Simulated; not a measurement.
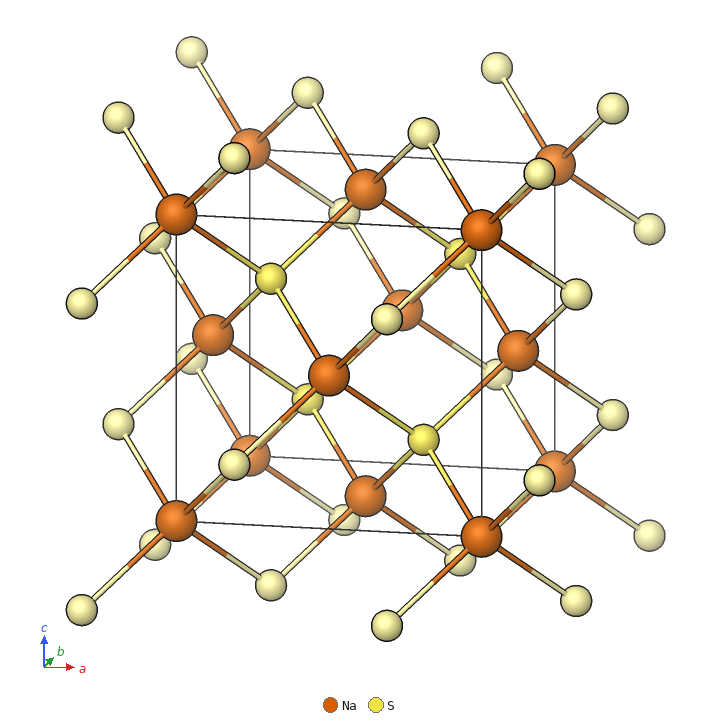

The crystal in a ball-and-stick representation, seen slightly off an axis. The frame is the conventional unit cell; atoms at its boundary are shown with their periodic copies. Neighbours across the faces are drawn wherever a bond reaches them, in fainter colours. Cell: a = 6.35 Å, b = 6.35 Å, c = 6.35 Å, α = 90.00°, β = 90.00°, γ = 90.00°.

Provenance: a structure type filled with these elements by a generator (whether the compound takes this form wasn't checked). Earlier steps of the study may have refined or changed the cell and positions. It went into a calculation with the program.

> What is this?

Formula: NaS. The symmetry is that of F-43m (No. 216), on a face-centred cubic lattice. The structure is of the kind named zinc blende (sphalerite type). In the cell are 4 Na, 4 S, which makes 4 formula units. Around each Na lie four S in a tetrahedral arrangement at about 2.8 Å. S bonds to four Na in a tetrahedral arrangement at about 2.8 Å. The bonds build a three-dimensional framework.

Method used: DFT PBE, scalar-relativistic, plane waves, PAW. It ran with a cutoff energy of 420 eV, k-points about 0.11 Å⁻¹ apart, Gaussian smearing of 0.1 eV, no spin polarisation.

> Metal or not?

No gap: in this calculation bands cross the Fermi level.

> What charge does Bader's analysis assign to each element?

Na +0.83 e; S -0.83 e.

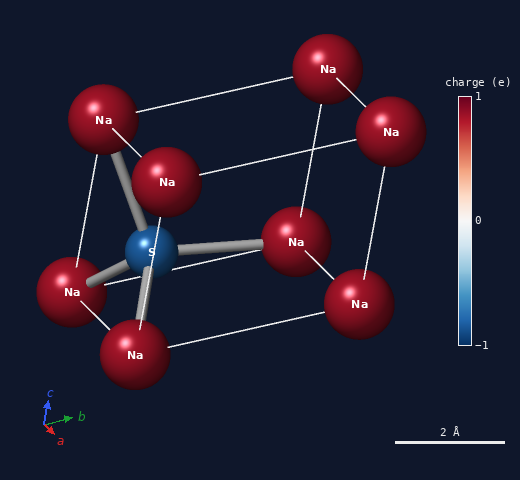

The atoms coloured by those charges. The run's cell of 2 atoms is drawn, so axes and origin can differ from the first picture.

> Does this geometry sit at a stationary point of the energy?

Yes. All forces vanish to within 0.01 eV/Å. The pressure is 0.0 GPa, close to zero.

The PBE single point behind this (2 atoms in its input) took 36 s on one thread of Arm Neoverse V2, with a peak memory of 0.42 GiB. Command: `dft run input.yaml --threads 1 --pin off --max-ram 2048MiB --backend cpu --events-out ev --progress --plain --runs-dir out`. The host was shared with other jobs. The program was a development build.
